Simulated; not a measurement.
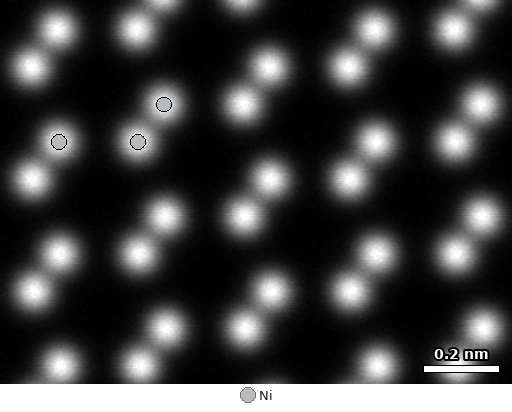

HAADF-like image of Ni (Fd-3m, No. 227) along [110]. Simulation: incoherent imaging, intensity Z^1.7 per atom, probe width 0.85 Å, thin sample. The probe carries 15 % of its weight in a tail 2.5 times as wide. Shot noise and a slight drift were added. Model: the end point of a relaxation with the program, DFT PBEsol, scalar-relativistic, plane waves, PAW; the starting structure was generated, so it need not be a known form of this composition.

Coloured dots in one corner mark the columns of the model.

**Interpret the image.**

The columns repeat on a centred rectangular net of 3.54 × 5.01 Å (plane group c2mm). All columns are alike (Ni). The shortest distance between visible columns is 1.25 Å in projection. Along the beam the structure repeats every 3.54 Å (by the cell; the image doesn't show it).

Time and hardware: the PBEsol cell relaxation behind this (2 atoms in its input) took 2.8 min (wall time) on one thread (processor not recorded). The program was a development build.
